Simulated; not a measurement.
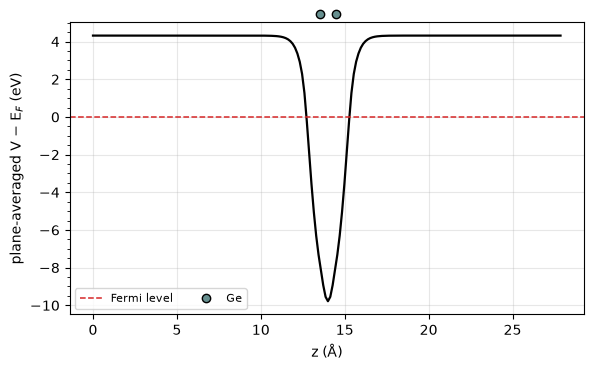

The picture shows: Ge (slab). Plane average of the electrostatic potential (local pseudopotential plus Hartree) felt by an electron across the slab. Circles mark the heights of the atoms.

Not relaxed (largest force 0.7 eV/Å).

All numbers below come from DFT LDA, scalar-relativistic, plane waves, PAW.

In a PAW calculation such maps are meaningful between the atoms, not at the nuclei.

```
CELL_PARAMETERS angstrom
3.70400 0.00000 0.00000
-1.85200 3.20776 0.00000
0.00000 0.00000 28.00000
ATOMIC_POSITIONS crystal
Ge 0.33333 0.66667 0.51786
Ge 0.66667 0.33333 0.48214
```

Question: What is the work function?

Answer: The potential is flat in the vacuum, 4.32 eV above the Fermi level; this is the work function, the same on both faces.

Question: How thick is the slab, and how wide the vacuum?

Answer: The outermost nuclei are 1.0 Å apart, in 2 atomic planes; the rest of the cell's height, 27.0 Å, is vacuum.

Cost: the LDA single point behind this (2 atoms in its input) took 7.4 s on one thread of Arm Neoverse V2, with a peak memory of 0.45 GiB. The host was shared, so the time is rough. The program was a development build.
